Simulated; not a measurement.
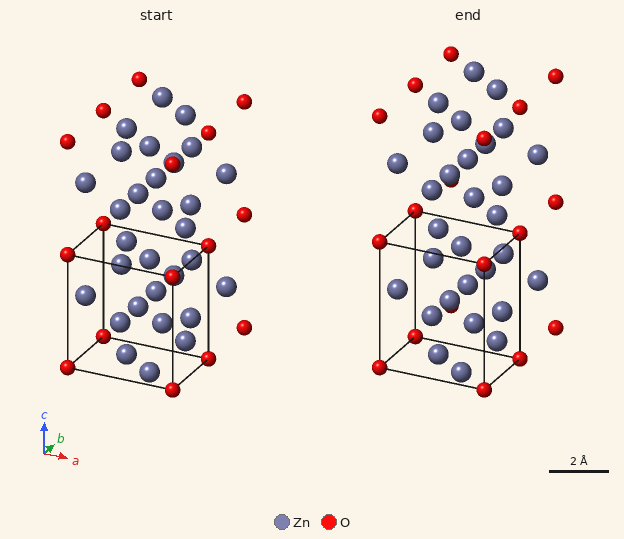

The structure of solid Zn5O (a generated structure, set up in P6/mmm) (coarse preliminary run) before (left) and after (right) a relaxation, at one scale.

A ball-and-stick model of the cell of the calculation, repeated 1 × 2 × 2 with one cell outlined, seen slightly off an axis.

Theory: DFT PBE, scalar-relativistic, plane waves, PAW.

Input
```yaml
crystal:
  lattice:
    - [5.0187618, 0.0, 0.0]
    - [-2.5093809, 4.34637521, 0.0]
    - [0.0, 0.0, 3.96662831]
  atoms:
    - { symbol: Zn, position: [0.5, 0.0, 0.5] }
    - { symbol: Zn, position: [0.5, 0.5, 0.5] }
    - { symbol: Zn, position: [0.0, 0.5, 0.5] }
    - { symbol: Zn, position: [0.33333333, 0.66666667, 0.0] }
    - { symbol: Zn, position: [0.66666667, 0.33333333, 0.0] }
    - { symbol: O, position: [0.0, 0.0, 0.0], spin: 1.0 }
basis:
  ecutwfc: 420
kpoints:
  mp_grid: { grid: [6, 6, 4] }
hamiltonian:
  xc: pbe
scf:
  occupations: { method: gaussian, width: 0.1 }
  lower_state_search: "off"
output:
  forces: true
  stress: true
  eigenvalues: true
  populations: true
magnetization:
  spin_polarized: true
relax:
  adjacent_minimum: "off"
  f_tol: 0.04
  max_steps: 70
  cell: { stress_tol: 0.4 }
```

Run as
```bash
dft run input.yaml --threads 1 --pin off --max-ram 2560MiB --backend cpu --events-out ev --progress --plain --runs-dir out
```

Q: What changed between the two?

A: The atoms keep their places relative to the cell (all moves are under 0.005 Å). The volume changes by +10.5 %, with a = b 5.019 → 5.000 Å (−0.4 %), c 3.967 → 4.416 Å (+11.3 %). The space group stays P6/mmm (No. 191). After 5 accepted moves (7 points after the start) the energy has fallen by 72.3 meV per atom. All forces vanish by symmetry, so only the cell relaxes. The pressure goes from 10.08 to 0.03 GPa. At 2 points the geometry stayed and the basis and grid were re-selected for the new cell (energy shift of 4.8 meV per atom at most each time).

Limits of the set-up: the k-point mesh may be coarse for a cell with partly filled bands; without a dispersion correction the spacing of layers or molecules that only dispersion holds together is unreliable.

Timing: the PBE cell relaxation behind this (6 atoms in its input) took 3.5 min on one thread of Intel Xeon at 2.5 GHz (Skylake/Cascade Lake), with a peak memory of 0.48 GiB. The host was shared, and the program was a development build.
